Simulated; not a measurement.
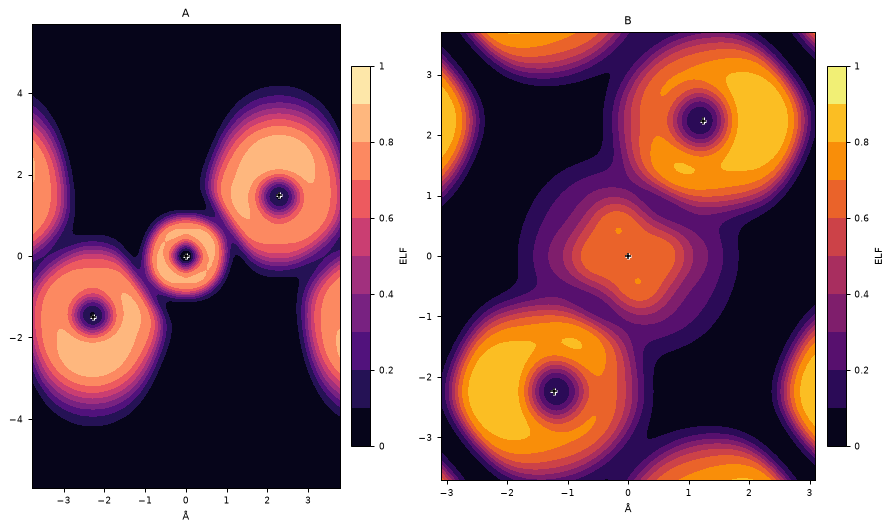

The ELF of 2 systems, each on a plane through atoms (crosses mark nuclei in the plane).

These are results of an electronic-structure code, DFT, r2SCAN, plane waves, PAW, not measurements.

System 1: PtSe₂, the (110) plane of the conventional cell. Space group P-3m1; started from the 1T (CdI2) bulk prototype, which need not be the ambient phase; changed on purpose from its base cell (hydrostatic strain +4.0%); computed pressure about −5 GPa in this cell.

```cif
data_structure
_symmetry_space_group_name_H-M 'P 1'
_symmetry_Int_Tables_number 1
_cell_length_a 3.8778
_cell_length_b 3.8778
_cell_length_c 5.4882
_cell_angle_alpha 90.000
_cell_angle_beta 90.000
_cell_angle_gamma 120.000
_cell_volume 71.47
loop_
_atom_site_label
_atom_site_type_symbol
_atom_site_fract_x
_atom_site_fract_y
_atom_site_fract_z
_atom_site_occupancy
Pt1 Pt 0.00000 0.00000 0.00000 1
Se1 Se 0.33333 0.66667 0.22477 1
Se2 Se 0.66667 0.33333 0.77523 1
```

System 2: ZrSe₂ (slab), the (110) plane of the calculation cell, a cut from vacuum to vacuum. Started from the 1T monolayer prototype, which need not be the ambient phase; changed on purpose from its base cell (hydrostatic strain +4.0%).

Question: Match each panel to its system.

Answer: Panel A is system 2, ZrSe₂: the plane holds Zr and Se. Zr–Se (2.73 Å): the ELF is about 0.50 at the midpoint. Panel B is system 1, PtSe₂: the plane holds Pt and Se. Pt–Se (2.56 Å): the ELF is about 0.50 at the midpoint.

Cost: of two timed runs behind this (r2SCAN single point; inputs of 3 atoms), the shorter took 12 s of wall time and the longer 17 s, on 2 threads of AMD EPYC 7R13 (Zen 3). Launch command: `dft run input.yaml --threads 2 --pin off --max-ram 29491MiB --backend cpu --events-out ev --progress --plain --runs-dir out`. The hosts were shared, and the program was a development build.
